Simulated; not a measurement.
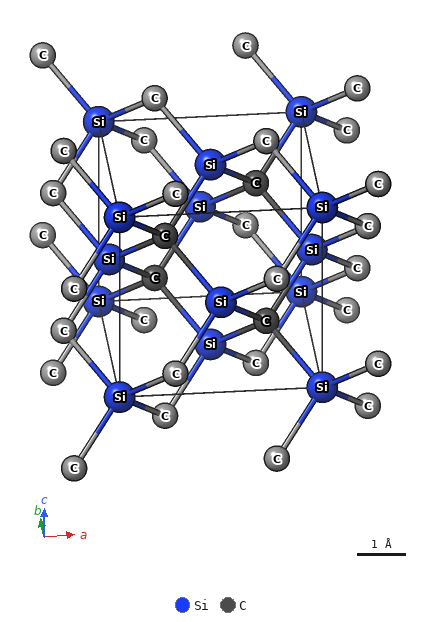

Figure 1. The input geometry (ball-and-stick view of the cell 4 times as large as that of the calculation, set on its symmetry axes, seen at an oblique angle; neighbours outside the cell are drawn fainter). An atom can appear more than once, as a periodic image. Near neighbours in the periodic cell (some may lie outside the picture): Si has 4 C at 1.87 Å; C has 4 Si at 1.87 Å.

**Run report: SiC, geometry relaxation (part 1 of 2)**

- system: SiC (F-43m, 2 atoms in the cell)
- method: DFT, PBEsol, PAW with the program's default frozen-core files, scalar-relativistic, no spin polarisation

The structure was built on a prototype by a generator; it need not be a known phase. It belongs to a series of runs on one base structure; here: cell relaxed at zero pressure.

**Log**
```
Engine: dft, aarch64-unknown-linux-gnu
Pseudopotentials: kind: paw
Pseudopotential: Si, paw, valence charge 4, recommended cutoff 420 eV (normal), Si.paw
Pseudopotential: C, paw, valence charge 4, recommended cutoff 420 eV (normal), C.paw
Functional definition: PBEsol
  exchange = pbesol_x
  correlation = pbesol_c
Crystal: 2 atoms, lattice volume = 20.201 Å³
Basis set: ecut = 420 eV, 411 PW (Γ), exchange–correlation on 48×48×48 points (8 copies of the dense FFT grid, shifted against one another)
Bands: 8, of which v1, the nominal top of the filled ones, is band 4 counted from 1 (3 counted from 0)
Symmetry: 24 space group operations
Space group: F-43m (ITA 216), of the structure as read, at distance tolerance 2.7e-5 Å
k-points: 120 of 3375 (time reversal used)
Non-local potential: Si, projectors of the file, l = 0: 2, l = 1: 2, l = 2: 2
Non-local potential: C, projectors of the file, l = 0: 2, l = 1: 2, l = 2: 1
PAW form: soft (Blöchl's): semilocal exchange-correlation on the pseudo side does not see the compensation charge
PAW frozen core: Si, regenerated for the run's functional, and the local potential with it (the file was generated under x = pbe(κ = 0.804, μ = 0.2195149727645171), c = pbe(β = 0.06672455060314922))
PAW frozen core: C, regenerated for the run's functional, and the local potential with it (the file was generated under x = pbe(κ = 0.804, μ = 0.2195149727645171), c = pbe(β = 0.06672455060314922))
PAW one-centre angular grid: Si, 110 points (default); XC on 64 Gauss nodes
PAW one-centre angular grid: C, 110 points (default); XC on 64 Gauss nodes
Initial density: superposition of atomic densities (neutral atoms: chi_scale 0, normalization atom), corrected by the library's trained network
Initial wavefunctions: pseudopotential atomic-orbital guess
Functional: x = pbesol(κ = 0.804, μ = 0.12345679012345678), c = pbesol(β = 0.046)
SCF iter   1: F=—  HF=-868.702922 eV  |F-HF|=—  |Δ(HF+E_count)|=         —  Δρ=8.05e-3  dr2=1.56e-2  ethr=1.77e-3  ⟨swp⟩=5.4  Hψ=7792  notcnv=0
preconditioner: auto → none  [insulator: Δε(μ)=1.174 eV  Ē_g=14.168 eV  σ=0.100 eV  W_gap=0.99  n_scr=0 (ndim 8)  ℏωp=23.4 eV  f_vac=0.000  D(μ)=0.00/eV (n_scr^D=0)  ε∞_Penn≈3.7]
SCF iter   2: F=—  HF=-868.698603 eV  |F-HF|=—  |Δ(HF+E_count)|=   4.32e-3  Δρ=2.27e-3  dr2=8.22e-4  ethr=1.94e-4  ⟨swp⟩=1.8  Hψ=2127  notcnv=0
SCF iter   3: F=—  HF=-868.698376 eV  |F-HF|=—  |Δ(HF+E_count)|=   2.27e-4  Δρ=7.37e-4  dr2=6.62e-5  ethr=1.03e-5  ⟨swp⟩=2.7  Hψ=1422  notcnv=0
SCF iter   4: F=—  HF=-868.698379 eV  |F-HF|=—  |Δ(HF+E_count)|=   2.57e-6  Δρ=1.00e-4  dr2=8.77e-7  ethr=8.27e-7  ⟨swp⟩=2.0  Hψ=1436  notcnv=0
iter 5 did not close the SCF: its close was put off for the readings that it lacked (scf_convergence_deferred on its scf_iter line)
SCF iter   5: F=-868.698379 eV  HF=-868.698379 eV  |F-HF|=4.73e-9  |Δ(HF+E_count)|=   5.74e-7  Δρ=6.76e-6  dr2=8.71e-9  ethr=1.10e-8  ⟨swp⟩=2.1  Hψ=1391  notcnv=0
SCF iter   6: F=-868.698379 eV  HF=-868.698379 eV  |F-HF|=4.32e-12  |Δ(HF+E_count)|=   2.09e-9  Δρ=1.56e-6  dr2=3.06e-10  ethr=1.09e-10  ⟨swp⟩=1.8  Hψ=2925  notcnv=0
SCF 1 converged in 6 iterations: F = -868.698379 eV  dr2 = 3.06e-10
  greatest PAW one-centre occupation: 0.646 electrons in one spin orbital (limit 2), on the C atom at site 1 (counted from 0), in its partial waves of l = 0
relax step   1: F+E_penalty+E_count = -868.69837928 eV  Δ(F+E_penalty+E_count) = +0.000e0 eV  max|allowed force component| = 4.256e-16 eV/Å  Δτ_max = 0.0000 Å  P = +5.381 GPa  Ω = 20.201 Å³  (6 SCF iters, dr2 threshold 1.00e-7 eV, accepted)
Crystal: 2 atoms, lattice volume = 20.445 Å³
Initial density: handed on by an earlier stage of this run
Initial wavefunctions: those handed on with the density
iter 1 solved again at ethr=3.04e-5 eV; its pass at ethr=3.10e-3 eV (dr2=2.43e-3 eV) is discarded
SCF iter   1: F=—  HF=-868.704663 eV  |F-HF|=—  |Δ(HF+E_count)|=         —  Δρ=3.09e-3  dr2=2.39e-3  ethr=3.04e-5  ⟨swp⟩=1.0  Hψ=7842  notcnv=0
preconditioner: auto → none  [insulator: Δε(μ)=1.247 eV  Ē_g=14.076 eV  σ=0.100 eV  W_gap=0.99  n_scr=0 (ndim 8)  ℏωp=23.2 eV  f_vac=0.000  D(μ)=0.00/eV (n_scr^D=0)  ε∞_Penn≈3.7]
SCF iter   2: F=—  HF=-868.703934 eV  |F-HF|=—  |Δ(HF+E_count)|=   7.29e-4  Δρ=7.70e-4  dr2=1.03e-4  ethr=2.98e-5  ⟨swp⟩=2.4  Hψ=1382  notcnv=0
SCF iter   3: F=—  HF=-868.703901 eV  |F-HF|=—  |Δ(HF+E_count)|=   3.34e-5  Δρ=2.18e-4  dr2=8.55e-6  ethr=1.29e-6  ⟨swp⟩=2.5  Hψ=1384  notcnv=0
SCF iter   4: F=-868.703899 eV  HF=-868.703899 eV  |F-HF|=2.64e-8  |Δ(HF+E_count)|=   2.04e-6  Δρ=2.58e-5  dr2=8.26e-8  ethr=2.50e-9  ⟨swp⟩=3.0  Hψ=3821  notcnv=0
SCF 2 converged in 4 iterations: F = -868.703899 eV  dr2 = 8.26e-8
  greatest PAW one-centre occupation: 0.644 electrons in one spin orbital (limit 2), on the C atom at site 1 (counted from 0), in its partial waves of l = 0
relax step   2: F+E_penalty+E_count = -868.70389892 eV  Δ(F+E_penalty+E_count) = -5.520e-3 eV  max|allowed force component| = 9.252e-17 eV/Å  Δτ_max = 0.0000 Å  P = +2.499 GPa  Ω = 20.445 Å³  energy of the carried Pulay correction = -4.556e-4 eV  (4 SCF iters, dr2 threshold 2.00e-7 eV, accepted)
Crystal: 2 atoms, lattice volume = 20.661 Å³
iter 1 solved again at ethr=2.32e-5 eV; its pass at ethr=3.10e-3 eV (dr2=1.86e-3 eV) is discarded
SCF iter   1: F=—  HF=-868.705804 eV  |F-HF|=—  |Δ(HF+E_count)|=         —  Δρ=2.67e-3  dr2=1.83e-3  ethr=2.32e-5  ⟨swp⟩=1.0  Hψ=7770  notcnv=0
preconditioner: auto → none  [insulator: Δε(μ)=1.261 eV  Ē_g=13.982 eV  σ=0.100 eV  W_gap=1.00  n_scr=0 (ndim 8)  ℏωp=23.1 eV  f_vac=0.000  D(μ)=0.00/eV (n_scr^D=0)  ε∞_Penn≈3.7]
SCF iter   2: F=—  HF=-868.705253 eV  |F-HF|=—  |Δ(HF+E_count)|=   5.52e-4  Δρ=6.88e-4  dr2=8.34e-5  ethr=2.28e-5  ⟨swp⟩=2.4  Hψ=1380  notcnv=0
SCF iter   3: F=—  HF=-868.705224 eV  |F-HF|=—  |Δ(HF+E_count)|=   2.88e-5  Δρ=1.96e-4  dr2=6.98e-6  ethr=1.04e-6  ⟨swp⟩=2.5  Hψ=1388  notcnv=0
SCF iter   4: F=-868.705222 eV  HF=-868.705222 eV  |F-HF|=2.54e-8  |Δ(HF+E_count)|=   1.50e-6  Δρ=2.38e-5  dr2=7.03e-8  ethr=2.50e-9  ⟨swp⟩=3.0  Hψ=3807  notcnv=0
SCF 3 converged in 4 iterations: F = -868.705222 eV  dr2 = 7.03e-8
  greatest PAW one-centre occupation: 0.643 electrons in one spin orbital (limit 2), on the C atom at site 1 (counted from 0), in its partial waves of l = 0
relax step   3: F+E_penalty+E_count = -868.70522246 eV  Δ(F+E_penalty+E_count) = -1.324e-3 eV  max|allowed force component| = 5.551e-17 eV/Å  Δτ_max = 0.0000 Å  P = +0.075 GPa  Ω = 20.661 Å³  energy of the carried Pulay correction = -8.550e-4 eV  (4 SCF iters, dr2 threshold 2.00e-7 eV, accepted)
Crystal: 2 atoms, lattice volume = 20.668 Å³
iter 1 solved again at ethr=2.61e-8 eV; its pass at ethr=3.10e-3 eV (dr2=2.09e-6 eV) is discarded
SCF iter   1: F=—  HF=-868.705214 eV  |F-HF|=—  |Δ(HF+E_count)|=         —  Δρ=8.73e-5  dr2=2.06e-6  ethr=2.61e-8  ⟨swp⟩=1.0  Hψ=7757  notcnv=0
preconditioner: auto → none  [insulator: Δε(μ)=1.295 eV  Ē_g=13.990 eV  σ=0.100 eV  W_gap=1.00  n_scr=0 (ndim 8)  ℏωp=23.1 eV  f_vac=0.000  D(μ)=0.00/eV (n_scr^D=0)  ε∞_Penn≈3.7]
SCF iter   2: F=—  HF=-868.705212 eV  |F-HF|=—  |Δ(HF+E_count)|=   2.17e-6  Δρ=2.95e-5  dr2=1.22e-7  ethr=2.57e-8  ⟨swp⟩=2.5  Hψ=1401  notcnv=0
SCF iter   3: F=—  HF=-868.705212 eV  |F-HF|=—  |Δ(HF+E_count)|=   1.91e-8  Δρ=1.14e-5  dr2=1.95e-8  ethr=1.75e-10  ⟨swp⟩=4.2  Hψ=2910  notcnv=0
SCF iter   4: F=-868.705212 eV  HF=-868.705212 eV  |F-HF|=3.33e-10  |Δ(HF+E_count)|=   3.87e-9  Δρ=2.80e-6  dr2=1.15e-9  ethr=1.75e-10  ⟨swp⟩=4.0  Hψ=2853  notcnv=0
SCF 4 converged in 4 iterations: F = -868.705212 eV  dr2 = 1.15e-9
relax step   4: F+E_penalty+E_count = -868.70521166 eV  Δ(F+E_penalty+E_count) = +1.080e-5 eV  max|allowed force component| = 1.665e-16 eV/Å  Δτ_max = 0.0000 Å  P = +0.001 GPa  Ω = 20.668 Å³  energy of the carried Pulay correction = -8.674e-4 eV  (4 SCF iters, dr2 threshold 1.40e-8 eV, accepted)
Initial wavefunctions: pseudopotential atomic-orbital guess (no wavefunctions were taken with the density)
iter 1 solved again at ethr=7.44e-8 eV; its pass at ethr=3.10e-3 eV (dr2=5.96e-6 eV) is discarded
SCF iter   1: F=—  HF=-868.706187 eV  |F-HF|=—  |Δ(HF+E_count)|=         —  Δρ=1.07e-4  dr2=3.78e-7  ethr=7.44e-8  ⟨swp⟩=3.1  Hψ=10554  notcnv=0
preconditioner: auto → none  [insulator: Δε(μ)=1.296 eV  Ē_g=13.990 eV  σ=0.100 eV  W_gap=1.00  n_scr=0 (ndim 8)  ℏωp=23.1 eV  f_vac=0.000  D(μ)=0.00/eV (n_scr^D=0)  ε∞_Penn≈3.7]
SCF iter   2: F=—  HF=-868.706184 eV  |F-HF|=—  |Δ(HF+E_count)|=   2.67e-6  Δρ=5.19e-5  dr2=7.74e-8  ethr=4.73e-9  ⟨swp⟩=2.0  Hψ=1424  notcnv=0
SCF iter   3: F=—  HF=-868.706185 eV  |F-HF|=—  |Δ(HF+E_count)|=   1.21e-7  Δρ=1.49e-5  dr2=1.24e-8  ethr=9.67e-10  ⟨swp⟩=2.0  Hψ=1389  notcnv=0
SCF iter   4: F=—  HF=-868.706185 eV  |F-HF|=—  |Δ(HF+E_count)|=   6.74e-9  Δρ=9.59e-7  dr2=4.61e-11  ethr=1.55e-10  ⟨swp⟩=2.7  Hψ=1432  notcnv=0
SCF iter   5: F=-868.706185 eV  HF=-868.706185 eV  |F-HF|=2.27e-13  |Δ(HF+E_count)|=  4.91e-11  Δρ=5.90e-8  dr2=2.50e-13  ethr=1.00e-12  ⟨swp⟩=5.0  Hψ=3354  notcnv=0
SCF 5 converged in 5 iterations: F = -868.706185 eV  dr2 = 2.50e-13
relax step   5: F+E_penalty+E_count = -868.70618459 eV  Δ(F+E_penalty+E_count) = -9.729e-4 eV  max|allowed force component| = 1.480e-16 eV/Å  Δτ_max = 0.0000 Å  P = +0.080 GPa  Ω = 20.668 Å³  stress off target by 8.04e-2 GPa  SCF on the basis re-selected at this cell (its energy is not comparable with the rows above)  (5 SCF iters)
basis re-selected at this cell: Δ(F+E_penalty+E_count) = -9.729e-4 eV, ΔP = +0.079 GPa vs the last step (what re-selecting the basis moved, of the pressure what is left beyond the Pulay correction that the steps carried, after the strain that the cell walked since its last selection, with what the two solves' SCF thresholds leave and, on support functions, any second-order correction that the steps lacked; it is no measure of the basis error at this ecutwfc). This SCF's stress stands 8.04e-2 GPa from its target on what of the cell is left free (relax.cell.stress_tol is 5.00e-2 GPa) and its largest allowed force component is 1.48e-16 eV/Å (relax.f_tol is 5.00e-3 eV/Å): not within both, so this SCF does not close the relaxation
Crystal: 2 atoms, lattice volume = 20.675 Å³
iter 1 solved again at ethr=2.60e-8 eV; its pass at ethr=3.10e-3 eV (dr2=2.08e-6 eV) is discarded
SCF iter   1: F=—  HF=-868.706175 eV  |F-HF|=—  |Δ(HF+E_count)|=         —  Δρ=8.96e-5  dr2=2.04e-6  ethr=2.60e-8  ⟨swp⟩=1.0  Hψ=7757  notcnv=0
preconditioner: auto → none  [insulator: Δε(μ)=1.295 eV  Ē_g=13.986 eV  σ=0.100 eV  W_gap=1.00  n_scr=0 (ndim 8)  ℏωp=23.1 eV  f_vac=0.000  D(μ)=0.00/eV (n_scr^D=0)  ε∞_Penn≈3.7]
SCF iter   2: F=—  HF=-868.706173 eV  |F-HF|=—  |Δ(HF+E_count)|=   2.24e-6  Δρ=2.31e-5  dr2=9.49e-8  ethr=2.55e-8  ⟨swp⟩=2.4  Hψ=1379  notcnv=0
SCF iter   3: F=-868.706173 eV  HF=-868.706173 eV  |F-HF|=2.49e-9  |Δ(HF+E_count)|=   3.04e-8  Δρ=6.44e-6  dr2=7.65e-9  ethr=2.02e-10  ⟨swp⟩=4.1  Hψ=2897  notcnv=0
SCF 6 converged in 3 iterations: F = -868.706173 eV  dr2 = 7.65e-9
relax step   6: F+E_penalty+E_count = -868.70617272 eV  Δ(F+E_penalty+E_count) = +1.187e-5 eV  max|allowed force component| = 9.714e-17 eV/Å  Δτ_max = 0.0000 Å  P = +0.001 GPa  Ω = 20.675 Å³  energy of the carried Pulay correction = -1.373e-5 eV  (3 SCF iters, dr2 threshold 1.61e-8 eV, accepted)
iter 1 solved again at ethr=8.53e-8 eV; its pass at ethr=3.10e-3 eV (dr2=6.82e-6 eV) is discarded
SCF iter   1: F=—  HF=-868.706209 eV  |F-HF|=—  |Δ(HF+E_count)|=         —  Δρ=1.17e-5  dr2=8.20e-9  ethr=8.53e-8  ⟨swp⟩=3.1  Hψ=10549  notcnv=0
preconditioner: auto → none  [insulator: Δε(μ)=1.296 eV  Ē_g=13.987 eV  σ=0.100 eV  W_gap=1.00  n_scr=0 (ndim 8)  ℏωp=23.1 eV  f_vac=0.000  D(μ)=0.00/eV (n_scr^D=0)  ε∞_Penn≈3.7]
SCF iter   2: F=—  HF=-868.706208 eV  |F-HF|=—  |Δ(HF+E_count)|=   1.38e-6  Δρ=5.77e-6  dr2=1.70e-9  ethr=1.02e-10  ⟨swp⟩=2.4  Hψ=1389  notcnv=0
SCF iter   3: F=—  HF=-868.706208 eV  |F-HF|=—  |Δ(HF+E_count)|=   7.85e-9  Δρ=4.53e-7  dr2=2.87e-11  ethr=2.13e-11  ⟨swp⟩=2.0  Hψ=1440  notcnv=0
SCF iter   4: F=-868.706208 eV  HF=-868.706208 eV  |F-HF|=2.96e-12  |Δ(HF+E_count)|=  1.09e-11  Δρ=1.86e-7  dr2=3.30e-12  ethr=1.00e-12  ⟨swp⟩=5.0  Hψ=3358  notcnv=0
SCF 7 converged in 4 iterations: F = -868.706208 eV  dr2 = 3.30e-12
relax step   7: F+E_penalty+E_count = -868.70620769 eV  Δ(F+E_penalty+E_count) = -3.497e-5 eV  max|allowed force component| = 1.619e-16 eV/Å  Δτ_max = 0.0000 Å  P = +0.002 GPa  Ω = 20.675 Å³  stress off target by 1.77e-3 GPa  SCF on the basis re-selected at this cell (its energy is not comparable with the rows above)  (4 SCF iters)
```

Time and hardware: the run behind this (2 atoms in its input) took 13 s of wall time on one thread of Arm Neoverse V2, with a peak memory of 0.3 GiB. Launch command: `dft run input.yaml --threads 1 --pin off --max-ram 2048MiB --backend cpu --events-out ev --progress --plain --runs-dir out`. The host was shared, so the time is rough. The program was a development build.
